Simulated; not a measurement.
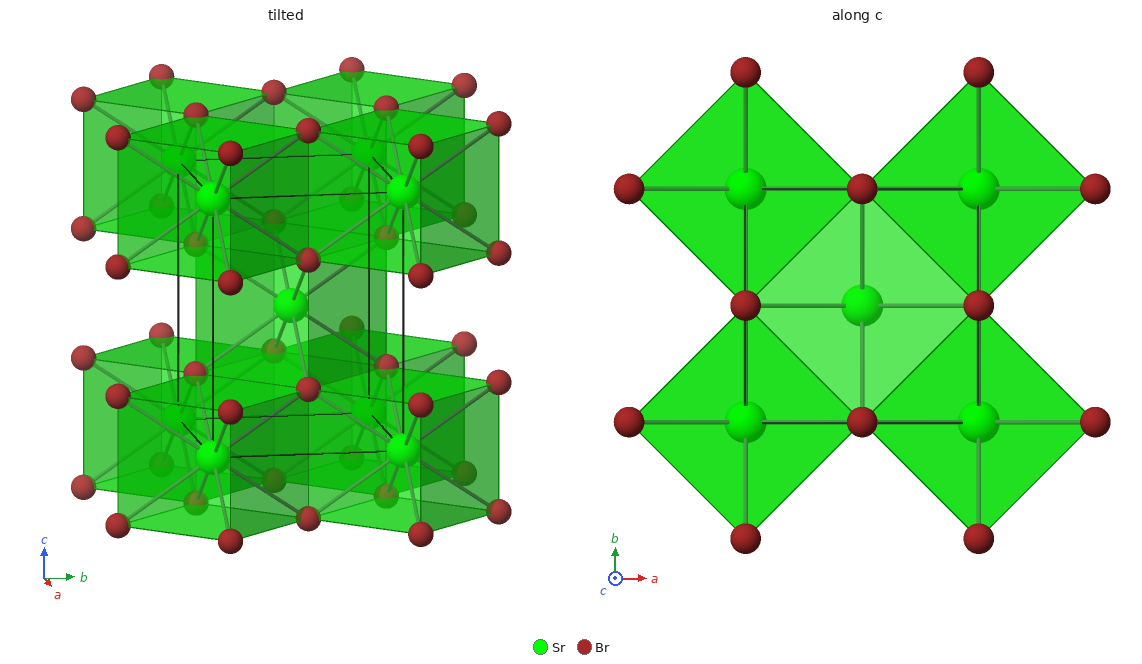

View slightly off an axis and along the c axis, drawn as a polyhedral model. The lines enclose the conventional unit cell; boundary atoms appear with their images. Some atoms of the next cells are drawn as well.

SrBr2, space group I4/mmm (No. 139), a = 5.236 Å, b = 5.236 Å, c = 7.146 Å, α = 90.00°, β = 90.00°, γ = 90.00°. Its origin is a structure type filled with these elements by a generator (whether the compound takes this form wasn't checked). The cell was then strained or its atoms displaced on purpose. The program was used for an electronic-structure calculation on it.

This one geometry was computed with an electronic-structure code (DFT, plane waves, PAW) at three levels of theory: PBE, r2SCAN and HSE06. It was relaxed with r2SCAN and then strained.

**How does the band gap change with the level of theory?**

PBE: a gap of 4.10 eV, indirect; r2SCAN: a gap of 4.74 eV, indirect; HSE06: a gap of 5.22 eV, indirect.

**Collect the results in a table.**

| level | cutoff (eV) | k-mesh of the run's cell | gap (eV) | pressure (GPa) |
| --- | --- | --- | --- | --- |
| PBE | 420 | 6×6×6 | 4.10 | 1.7 |
| r2SCAN | 500 | 6×6×6 | 4.74 | 1.2 |
| HSE06 | 420 | 4×4×4 | 5.22 | 1.3 |

Gaps are taken on the k-mesh, the band path or extra points of each run.

Wall time of the runs with 3 atoms in the input: PBE single point, 1.1 s; r2SCAN single point, 2.8 s; HSE06 single point, 21 s. They ran on 4 threads (processor not recorded). Each time covers all that its run computed. The program was a development build.
